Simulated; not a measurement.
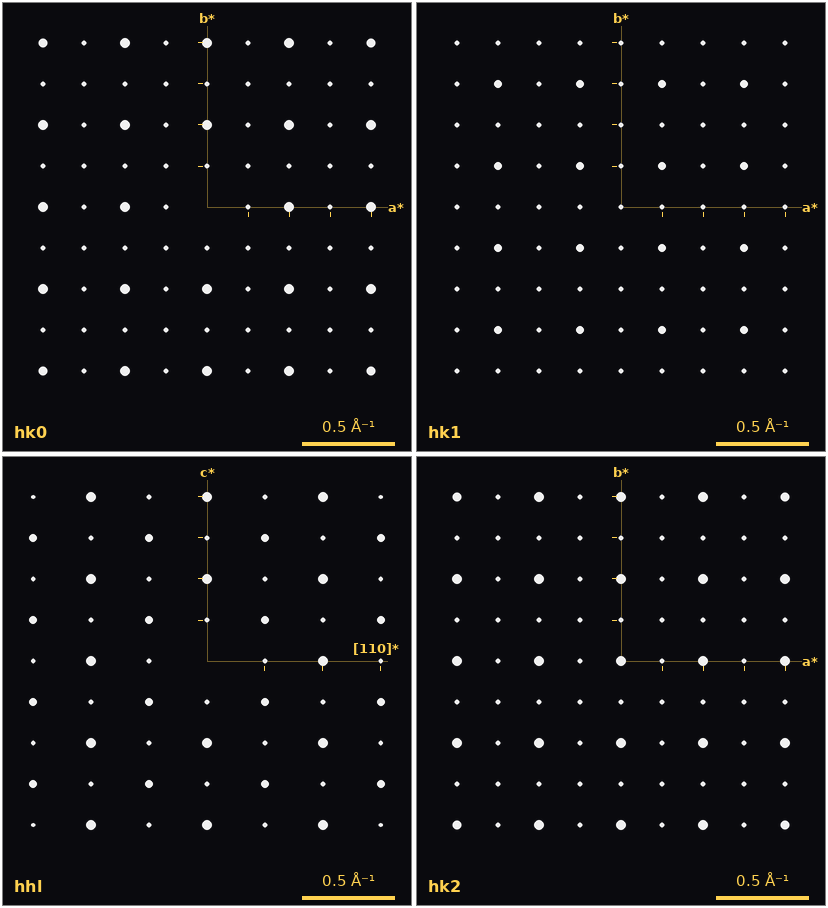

Simulated precession-type sections (neutrons; kinematic intensities, B = 0.5 Å²). The ticks mark integer indices of the conventional cell.

### What cell do the layers give?

a* = 0.225, b* = 0.225, c* = 0.225 Å⁻¹; the cell is cubic with a = 4.45 Å.

### List the systematic absences.

Reflections are present only under these conditions. hkl: no condition; hk0: no condition; hhl: no condition; h00: no condition. The lattice is primitive (P).

### Which space groups fit?

The intensities have Laue symmetry m-3m (the hk0 layer shows 4mm, hk1 shows 4mm). With these conditions the candidates are P432 (No. 207), P-43m (No. 215), Pm-3m (No. 221). Diffraction geometry alone does not choose among them; the structure has Pm-3m. The compound is BaPrO3. Structure: the end point of a relaxation with the program, DFT, PAW plane waves, pbe+U; the starting structure was generated, so it need not be a known form of this composition.

Time and hardware: the run behind this (5 atoms in its input) took 31 s of wall time on 2 threads of Arm Neoverse V2, with a peak memory of 0.43 GiB. The host was shared with other jobs. The program was a development build.
